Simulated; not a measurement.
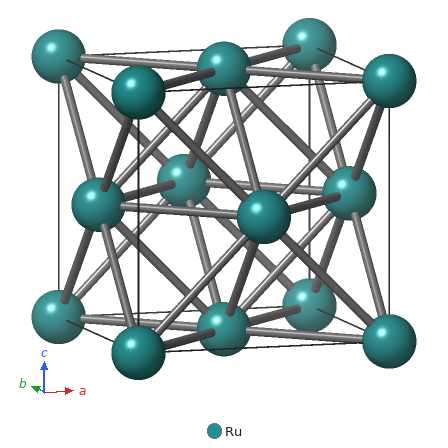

System: Ru, space group Fm-3m (No. 225). The picture shows the conventional cell.

Starting cell:
```
CELL_PARAMETERS angstrom
0.00000 1.90566 1.90566
1.90566 0.00000 1.90566
1.90566 1.90566 0.00000
ATOMIC_POSITIONS crystal
Ru 0.00000 0.00000 0.00000
```

Input of one of the runs behind the figure:
```
crystal:
  lattice:
    - [0.0, 1.879900644, 1.879900644]
    - [1.879900644, 0.0, 1.879900644]
    - [1.879900644, 1.879900644, 0.0]
  atoms:
    - { symbol: Ru, position: [0.0, 0.0, 0.0], spin: 1.0 }
hamiltonian:
  xc: pbe
  pseudopotentials:
    kind: paw
    paw:
      Ru: "pseudopotentials/Ru.paw"
basis:
  ecutwfc: 420
  fft_grid_basis: typed
kpoints:
  mp_grid: { grid: [16, 16, 16], shift: [0, 0, 0] }
magnetization:
  spin_polarized: true
scf:
  occupations: { method: fermi_dirac, width: 0.05 }
  lower_state_search: "off"
output:
  stress: true
  write_density: true
  write_potential: true
  elf: true
  volumetric_format: npy
```

Launched with:
```bash
dft run input.yaml --threads 2 --pin off --max-ram 6144MiB --backend cpu --events-out ev --progress --plain --runs-dir out
```

How it was computed, with an electronic-structure code: plane-wave DFT, scalar-relativistic PAW made under PBE with cores redone for the functional, no dispersion; the given relaxed cell is scaled uniformly, energy at zero smearing counts from the unscaled cell, pressure at the given Fermi-Dirac smearing is positive in compression. Level: PBE, spin-polarised. The state reached is without moments.

- wave cutoff: 420 eV
- smearing width: 0.05 eV
- k mesh: 16×16×16

V(given) is 13.84 Å³/atom.

Predict the energy change per atom and pressure against V/V(given). The V/V(given) takes the values 0.88, 0.92, 0.96, 1.00, 1.04, 1.08, 1.12.

A third-order Birch–Murnaghan fit gives V0 = 13.83 Å³/atom, B0 = 306 GPa and B′ = 4.8. The energy change per atom is 241 meV at V/V(given) 0.88 and 154 meV at 1.12; the lowest computed point is at V/V(given) 1.00 (0 meV), in a single well. The pressure falls from 52.94 GPa at V/V(given) 0.88 to −26.33 GPa at 1.12, and changes sign near 1.00.

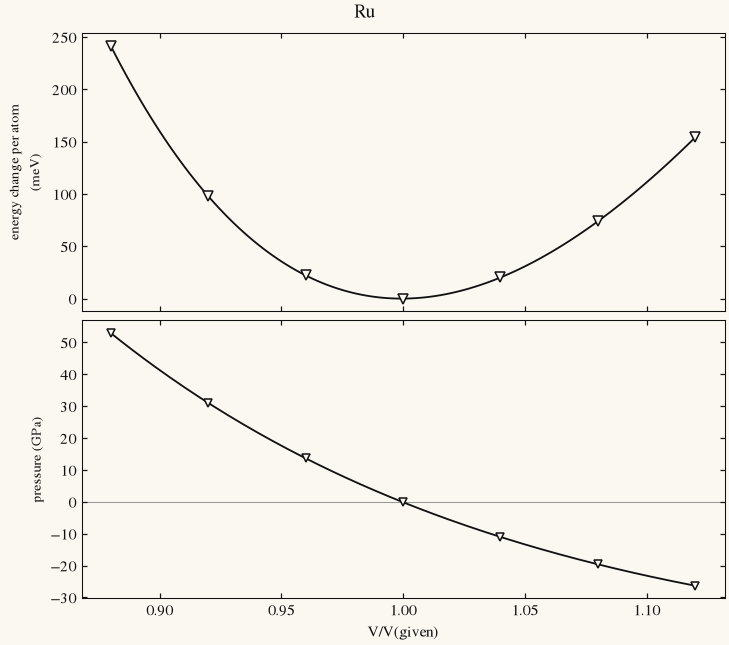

Note: search for a lower magnetic state is off.

Time and hardware: 7 timed runs behind this (PBE equation of state) needed 3.3 to 4.9 s of wall time each (median 3.6 s), on 2 threads of Arm Neoverse V1. The hosts were shared, and the program was a development build.
